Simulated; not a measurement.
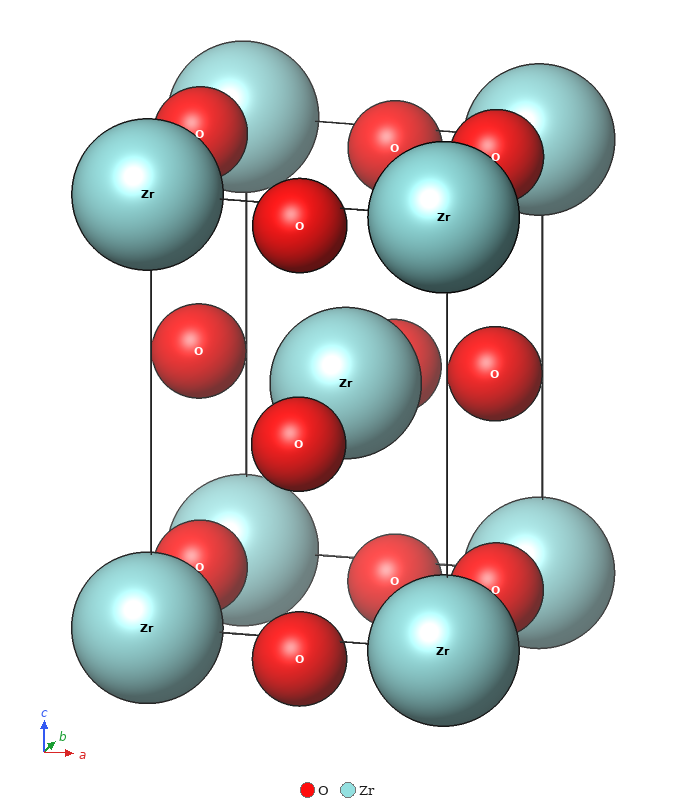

Spheres-only representation of a periodic structure, projected slightly off an axis. Lines trace the edges of the simulation cell.

```xyz
6
Lattice="3.5750 -0.0196 0.0190 -0.0196 3.5641 0.0026 0.0275 0.0038 5.1401" Properties=species:S:1:pos:R:3 pbc="T T T"
O     3.5657    1.8132    0.2554
O     3.5727    1.7868    2.8270
O     1.7915   -0.0064    2.3116
O     1.7990    3.5575    4.9094
Zr    3.5555   -0.0111    5.1445
Zr    1.7773    1.7704    2.5781
```

Calculation details: unnamed code, DFT, PAW plane waves, r2SCAN; 500 eV cutoff, a 5×5×4 k-point grid, Methfessel-Paxton smearing of 0.15 eV, no spin polarisation. The pressure of the cell is 101 GPa.

Question: List the Bader charges.

Answer: Zr +2.59 e; O -1.29 e.

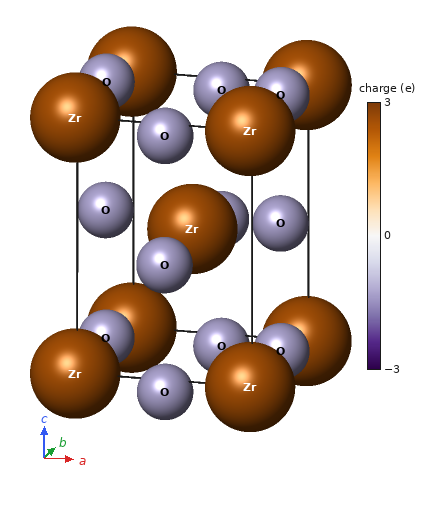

The atoms coloured by those charges.

The structure is a known structure type with the cell strained and the atoms shaken on purpose; no relaxation was done. It went into a calculation with the program.

At this level of theory the cell isn't at rest (compressed, at 101 GPa and force components up to 5.2 eV/Å), so its distances can differ from those at equilibrium, the more so the softer the solid.

The run behind this (6 atoms in its input) needed 39 s of wall time on 2 threads (processor not recorded). The program was a development build.
